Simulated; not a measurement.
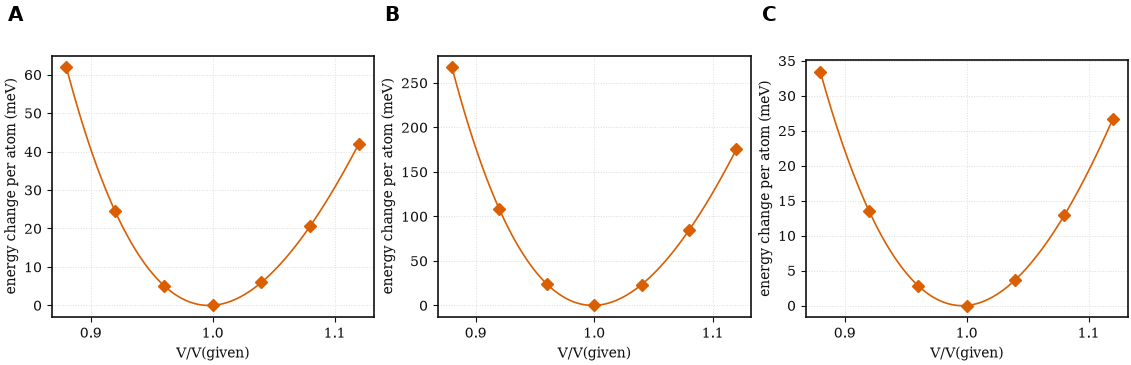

Each panel shows the energy change per atom against V/V(given) for one of these solids: Ga, Im-3m (No. 229), 17.4 Å³/atom; Ru, P6_3/mmc (No. 194), 13.1 Å³/atom; Sr, Im-3m (No. 229), 47.8 Å³/atom.

Calculation: plane-wave DFT, scalar-relativistic PAW made under PBE with cores redone for the functional, no dispersion; the given relaxed cell is scaled uniformly, energy at zero smearing counts from the unscaled cell, pressure at the given Fermi-Dirac smearing is positive in compression. Level: LDA, no spin polarisation.

**Match the panels to the solids.**

A is Ga (energy change per atom from 0.00 meV to 61.88 meV, V0 17.33 Å³/atom, B0 64.7 GPa); B is Ru (energy change per atom from 0 meV to 267 meV, V0 13.13 Å³/atom, B0 362 GPa); C is Sr (energy change per atom from 0.00 meV to 33.38 meV, V0 47.66 Å³/atom, B0 13.8 GPa).

Time and hardware: 21 timed runs behind this took 0.39 to 4.7 s of wall time each (median 0.8 s), on 2 threads of Arm Neoverse V1 (where recorded). Some hosts were shared, and the program was a development build.
